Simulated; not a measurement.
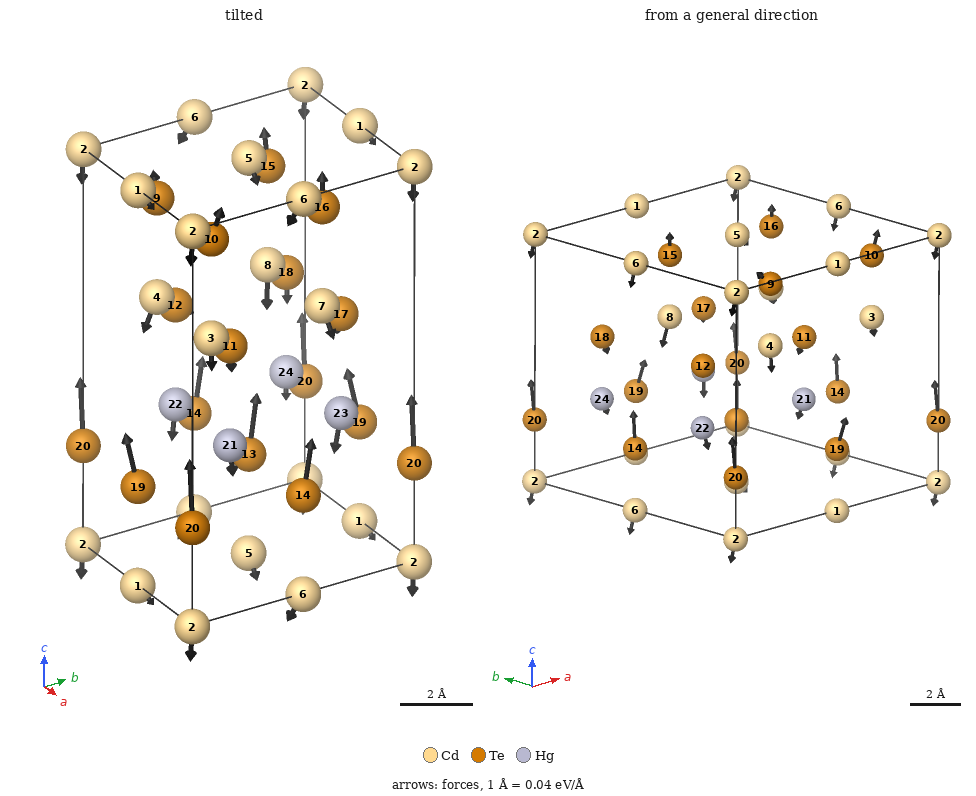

The crystal in a spheres-only representation, seen slightly off an axis and from a general direction. Atoms at the boundary of the simulation cell (the box) are drawn once for each face, edge or corner they touch. The arrows are the computed forces on the atoms.

System: Cd2HgTe3. All computed values are from DFT PBE, scalar-relativistic, plane waves, PAW. Settings: a kinetic-energy cutoff of 420 eV, a 4×4×3 mesh of k-points, Gaussian smearing of 0.1 eV, no spin polarisation.

Q: Is the structure at rest?

A: No. The atoms still feel forces of up to about 0.06 eV/Å, above a usual threshold of 0.01 to 0.03 eV/Å.

The structure comes from a structure type filled with these elements by a generator (whether the compound takes this form wasn't checked). Earlier steps of the study, as a rule a relaxation of our own, may have changed the cell and positions, so they can lie some per cent off the listed ones. It was run through an electronic-structure code as a DFT input.

The PBE single point behind this (24 atoms in its input) needed 4.8 min of wall time on 4 threads of Intel Xeon Platinum 8259CL (Skylake/Cascade Lake), with a peak memory of 6.2 GiB. The host was shared with other jobs. The program was a development build.
